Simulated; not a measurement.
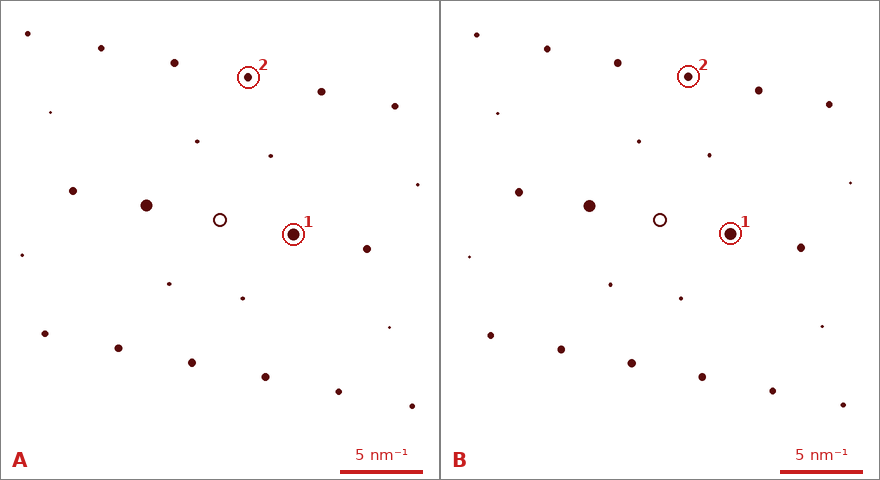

Kinematic electron diffraction patterns (200 kV, B = 0.5 Å², same scale) along [111] of the run's own cell, for the start and the end of one relaxation of CoH with DFT PBE, scalar-relativistic, plane waves, PAW. k mesh 18×18×9. The start is a generated model structure, and the relaxation ends in the nearest stationary point of its symmetry, not necessarily the ground state. Spot 1 is -1 1 0 and spot 2 is -1 -1 2 in both.

Start structure:

```yaml
crystal:
  lattice:
    - [2.61758, 0.00000, 0.00000]
    - [-1.30879, 2.26689, 0.00000]
    - [0.00000, 0.00000, 4.27482]
  atoms:
    - { symbol: Co, position: [0.00000, 0.00000, 0.00000] }
    - { symbol: H, position: [0.33333, 0.66667, 0.25000] }
    - { symbol: Co, position: [0.00000, 0.00000, 0.50000] }
    - { symbol: H, position: [0.66667, 0.33333, 0.75000] }
```

### Which pattern belongs to the start structure, and which to the relaxed one?

B is the start: its cell gives d(1) = 2.267 Å, d(2) = 1.116 Å and an angle of 90.0°. A is the relaxed structure, with d(1) = 2.177 Å (-4.0 %), d(2) = 1.120 Å (+0.3 %) and 90.0°.

### Summarise the relaxation behind the change.

The volume changed by +6.5 % to 6.76 Å³ an atom; the fractional coordinates hardly changed; the space group stayed P6_3/mmc (No. 194); the free energy fell by 160 meV an atom. Relaxed cell: a = 2.513 Å, b = 2.513 Å, c = 4.940 Å, α = 90.00°, β = 90.00°, γ = 120.00°.

Timing: the PBE cell relaxation behind this (4 atoms in its input) needed 58 s on 2 threads of Intel Xeon 6975P-C (Granite Rapids), with a peak memory of 0.5 GiB. Launch command: `dft run input.yaml --threads 2 --pin off --max-ram 4096MiB --backend cpu --events-out ev --progress --plain --runs-dir out`. The host was shared, so the time is rough. The program was a development build.
